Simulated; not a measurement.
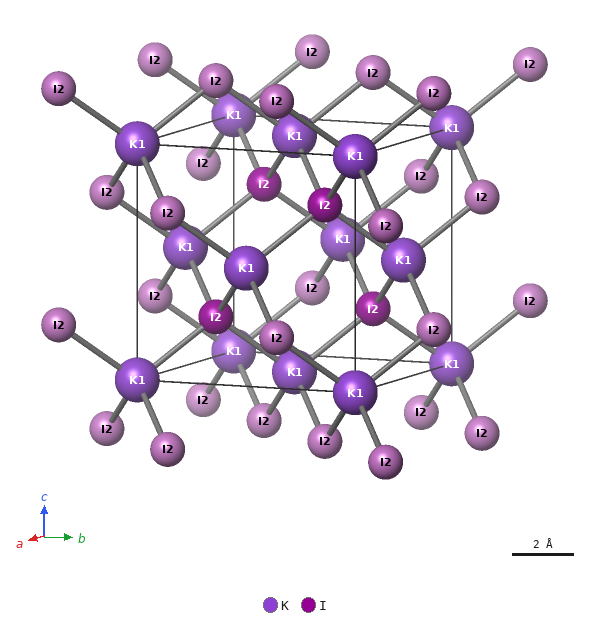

Fig. 1: The structure (ball-and-stick view of the cell 4 times as large as that of the calculation, set on its symmetry axes, seen slightly off an axis; neighbours outside the cell are drawn fainter; atoms are numbered from 1 in the order of the input). An atom can appear more than once, as a periodic image. Near neighbours in the periodic cell (some may lie outside the picture): K has 4 I at 3.43 Å; I has 4 K at 3.43 Å.

# GW calculation of KI

System: KI (2 atoms in the cell).
Method: DFT, PBE, plane waves, PAW, no spin polarisation.

The structure was built on a prototype by a generator. Some settings of this run were made unusual or wrong on purpose. The geometry comes from this level: r2SCAN. Figures and captions count atoms from 1; the log counts them from 0 in places.

**Input**
```yaml
crystal:
  lattice:
    - [0.0, 3.96589425, 3.96589425]
    - [3.96589425, 0.0, 3.96589425]
    - [3.96589425, 3.96589425, 0.0]
  atoms:
    - { symbol: K, position: [0.0, 0.0, 0.0] }
    - { symbol: I, position: [0.25, 0.25, 0.25] }
kpoints:
  mp_grid: { grid: [2, 2, 2] }
hamiltonian:
  xc: pbe
scf:
  occupations: { method: fixed }
gw:
  n_empty_bands: 2
  ecut_chi: 80
  qp_bands: [v1, c1]
  qp_kpoints: band_edges
  screening: { model: contour_deformation }
```

Run as:
```bash
dft run input.yaml --threads 4 --pin off --max-ram 3686MiB --backend cpu --events-out ev --progress --plain --runs-dir out
```

**What the program printed**
```
Engine: dft, aarch64-unknown-linux-gnu
Pseudopotentials: kind: paw
Pseudopotential: K, paw, valence charge 9, recommended cutoff 420 eV (normal), K.paw
Pseudopotential: I, paw, valence charge 17, recommended cutoff 420 eV (normal), I.paw
Functional definition: PBE
  parameter kappa = 0.804
  parameter beta = 0.06672455060314922
  exchange = pbe_x(kappa = kappa, mu = beta*pi^2/3)
  correlation = pbe_c(beta = beta)
Crystal: 2 atoms, lattice volume = 124.754 Å³
Basis set: ecut = 420 eV, 2421 PW (Γ)
Bands: 17, of which v1, the nominal top of the filled ones, is band 13 counted from 1 (12 counted from 0)
Symmetry: 24 space group operations
Space group: F-43m (ITA 216), of the structure as read, at distance tolerance 5.0e-5 Å
k-points: 3 of 8
Non-local potential: K, projectors of the file, l = 0: 3, l = 1: 2, l = 2: 2
Non-local potential: I, projectors of the file, l = 0: 2, l = 1: 2, l = 2: 2, l = 3: 2
PAW form: soft (Blöchl's): semilocal exchange-correlation on the pseudo side does not see the compensation charge
PAW one-centre angular grid: K, 110 points (default); XC on 64 Gauss nodes
PAW one-centre angular grid: I, 590 points (default); XC on 64 Gauss nodes
Initial density: superposition of atomic densities (neutral atoms: chi_scale 0, normalization atom), corrected by the library's trained network
Initial wavefunctions: pseudopotential atomic-orbital guess
Functional: x = pbe(κ = 0.804, μ = 0.2195149727645171), c = pbe(β = 0.06672455060314922)
SCF iter   1: F=—  HF=-9053.478101 eV  |F-HF|=—  |Δ(HF+E_count)|=         —  Δρ=7.13e-4  dr2=1.46e-3  ethr=1.77e-3  ⟨swp⟩=6.0  Hψ=240  notcnv=0  defer=5
preconditioner: auto → none  [insulator: Δε(μ)=3.940 eV  Ē_g=13.377 eV  n_scr=14 (ndim 8)  ℏωp=12.4 eV  f_vac=0.370  ε∞_Penn≈1.9]
SCF iter   2: F=—  HF=-9053.477498 eV  |F-HF|=—  |Δ(HF+E_count)|=   6.03e-4  Δρ=2.58e-4  dr2=6.77e-5  ethr=5.62e-6  ⟨swp⟩=3.3  Hψ=119  notcnv=0  defer=5
SCF iter   3: F=—  HF=-9053.477565 eV  |F-HF|=—  |Δ(HF+E_count)|=   6.67e-5  Δρ=1.03e-4  dr2=1.26e-5  ethr=2.61e-7  ⟨swp⟩=2.0  Hψ=97  notcnv=0  defer=5
SCF iter   4: F=—  HF=-9053.477600 eV  |F-HF|=—  |Δ(HF+E_count)|=   3.52e-5  Δρ=4.36e-5  dr2=2.56e-6  ethr=4.85e-8  ⟨swp⟩=2.3  Hψ=68  notcnv=0  defer=5
SCF iter   5: F=—  HF=-9053.477607 eV  |F-HF|=—  |Δ(HF+E_count)|=   7.05e-6  Δρ=9.03e-6  dr2=1.21e-7  ethr=9.85e-9  ⟨swp⟩=3.0  Hψ=80  notcnv=0  defer=6
SCF iter   6: F=-9053.477608 eV  HF=-9053.477608 eV  |F-HF|=1.05e-8  |Δ(HF+E_count)|=   4.40e-7  Δρ=1.20e-6  dr2=2.29e-9  ethr=3.85e-10  ⟨swp⟩=8.3  Hψ=247  notcnv=0
SCF 1 converged in 6 iterations: F = -9053.477608 eV  dr2 = 2.29e-9
  greatest PAW one-centre occupation: 0.999 electrons in one spin orbital (limit 2), on the I atom at site 1 (counted from 0), in its partial waves of l = 2
NSCF: frozen V_eff on 3 k-points
G₀W₀ screening: q 1/3
G₀W₀ screening: q 2/3
G₀W₀ screening: q 3/3
G₀W₀ self-energy: k 1/3
G₀W₀ self-energy: k 2/3
G₀W₀ self-energy: k 3/3
NSCF: frozen V_eff on 1 k-points
NSCF: frozen V_eff on 1 k-points
SCF converged after 6 iterations
Free energy (F): -9053.477608 eV
Harris-Foulkes:  -9053.477608 eV  (|F-HF|=1.05e-8)
Internal energy: -9053.477608 eV  (E = F + TS)
E sigma→0 (E₀):  -9053.477608 eV
Fermi energy:    -0.254387 eV
--- Per-component energies (eV) ---
  E_band       = -579.616253
  E_kinetic    = 442.894710
  E_local      = -3383.663779  (includes V_loc(G=0)·N_el)
  E_nonlocal   = -77.320524
  E_hartree    = 1589.629115
  E_xc         = -263.262108
  E_vxc        = -293.475822  (∫ρ·V_xc dr)
  E_paw        = -5599.157113  (= ΣΔE_a)
  E_vpaw       = -447.307963  (= ΣTr[D̂ρ^β])
  E_aug_tail   = -0.000016  (compensation charges beyond the density's cutoff)
  E_ewald      = -1762.597892
  E_smearing   = -0.000000  (= −TS)
  E_closure    = 0.000000  (closes the sum)
  Σ components = -9053.477608   (vs F -9053.477608, Δ=0.00e0)
--- Band table (eV) ---
  k-point 0: bands = ["-42.5782", "-42.5782", "-42.5782", "-42.5767", "-42.5767", "-28.7471", "-12.2421", "-12.2421", "-12.2421", "-10.2577", "-0.2544", "-0.2544", "-0.2544", "3.6577", "7.2707", "7.2707", "7.9029"]
  k-point 1: bands = ["-42.5782", "-42.5782", "-42.5782", "-42.5767", "-42.5767", "-28.7467", "-12.2977", "-12.2450", "-12.2450", "-10.1612", "-0.7174", "-0.2611", "-0.2611", "5.3939", "6.2275", "6.8455", "6.8455"]
  k-point 2: bands = ["-42.5782", "-42.5782", "-42.5782", "-42.5767", "-42.5767", "-28.7465", "-12.3092", "-12.2491", "-12.2491", "-10.1299", "-0.7366", "-0.3109", "-0.3109", "5.0097", "5.9839", "7.6399", "8.0706"]
--- G₀W₀: contour deformation, 5 samples at zero and on the imaginary axis and 1 off it, 8 q-points, 2 empty bands' worth ---
  eigenvalues of the whole cell's RPA ε∞ on this k-mesh (on a slab, of 1 + 4πα/V) = 1.7766, 1.7766, 1.7766; static W/v taken at q = 0 is 0.562888
  bands read: the sum over 15 bands ends inside a degenerate multiplet in 1 slot, whose members it reads at an even weight; the widest, k=0: bands 15 to 16 (counted from 1) at 1/2 each
  gw.qp_kpoints: band_edges: 3 of 3 stored k-points solved, in 1 pass; an edge of the gap read off the rows below is read off those points alone
  `?` marks the rows in doubt; gw_qp.tsv's column doubts and the gw_qp event give each row's grounds
    ik  band        ε_KS         Σx   Σc(E_QP)       V_xc       Z   E_QP_lin       E_QP  E_QP is
     0    13     -0.2544   -16.8836     1.8279   -13.4487  0.8424    -1.9350    -1.8614  root
     0    14      3.6577    -2.6239    -1.3434    -5.6879  0.8720     5.4467     5.3783  root
     1    13     -0.2611   -16.9097     1.8287   -13.4645  0.8423    -1.9522    -1.8776  root
     1    14      5.3939    -2.8048    -1.2979    -6.1613  0.8806     7.5571     7.4525  root ?
     2    13     -0.3109   -16.8313     1.8301   -13.3623  0.8421    -2.0270    -1.9498  root
     2    14      5.0097    -2.1032    -1.3445    -5.0910  0.8709     6.7172     6.6529  root
```

**Outcome**

- outcome: converged
- space group (tolerance 0.01 Å): F-43m (216)
- electrons treated: 26
- free energy: −9053.4776 eV
- Fermi energy: −0.254 eV
- gap on the k-point mesh: 3.91 eV
- quasiparticle gap on the mesh: 7.24 eV
- hardware: 4 threads of Arm Neoverse V1, 112 GiB of memory available, shared host
- wall time: 0.89 s (CPU time 2.3 s)
- peak memory: 0.31 GiB

**Diagnosis**

Some settings of this run were drawn to be unusual or wrong. It converged; results that depend on the unusual settings are not reference values. The GW levels are not extrapolated in basis or mesh. The mesh needn't hold the band edges, so the true gap of this method can differ.
